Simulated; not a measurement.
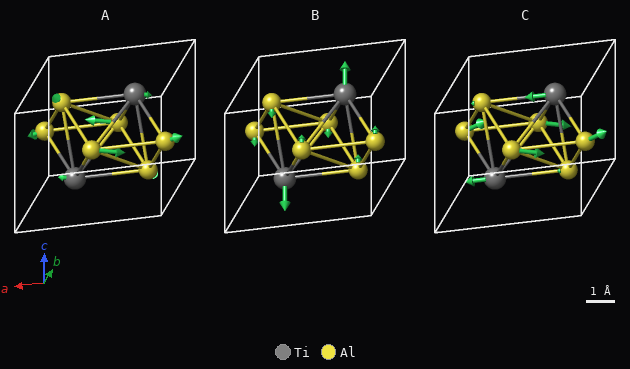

Modes of crystalline TiAl$_{3}$ (a generated structure), space group P6₃/mmc (No. 194), at the zone centre (one member of each degenerate set). The green arrows are the displacements of the atoms (eigenvector over the root of the mass), of arbitrary overall length and sign. A ball-and-stick model of the cell of the calculation, seen from a free direction.

The calculation used DFT PBE, scalar-relativistic, plane waves, PAW.

The frequencies depend somewhat on the k-mesh and the smearing.

> Which are infrared-active and which Raman-active?

A is E₂g, Raman-active by symmetry (195 cm⁻¹). B is B₁g, silent by symmetry (neither infrared- nor Raman-active) (118 cm⁻¹). C is E₁u, infrared-active by symmetry (249 cm⁻¹). The crystal has a centre of inversion, so no mode is both. In a metal the free carriers screen the infrared response.

Timing: the PBE phonon run behind this took 11 min of wall time on 4 threads of AMD EPYC 7R43 (Zen 3), with a peak memory of 3.4 GiB. The host was shared, and the program was a development build.
